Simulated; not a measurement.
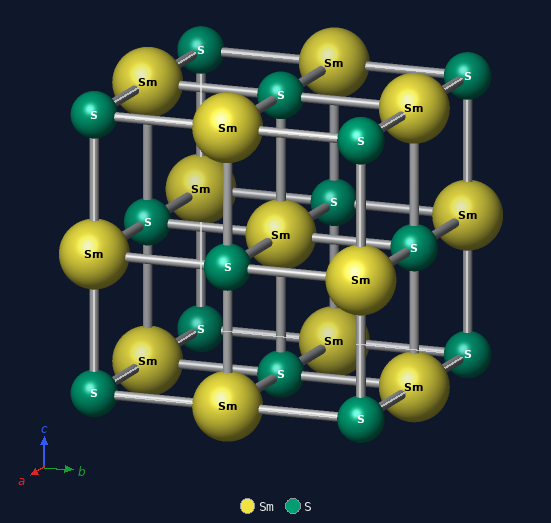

The image is a ball-and-stick drawing of a crystal, viewed slightly off an axis. The frame is the conventional unit cell; atoms at its boundary are shown with their periodic copies. Cell: a = 5.949 Å, b = 5.949 Å, c = 5.949 Å, α = 90.00°, β = 90.00°, γ = 90.00°.

- This is SmS.
- It is face-centred cubic, space group Fm-3m (No. 225).
- Prototype: rock salt (NaCl type).
- Atoms per cell: 8 (4 Sm, 4 S).
- Sm is coordinated by six S in an octahedral arrangement at about 3.0 Å. About every S there are six Sm in an octahedral arrangement at about 3.0 Å.
- The bonds build a three-dimensional framework.

The structure comes from a structure type known for this compound. The cell was then strained or its atoms displaced on purpose. It went into a calculation with the program.

Run time: the PBE single point behind this (2 atoms in its input) needed 6.9 s of wall time on 2 threads of Intel Xeon 6975P-C (Granite Rapids), with a peak memory of 0.44 GiB. The host was shared, and the program was a development build.
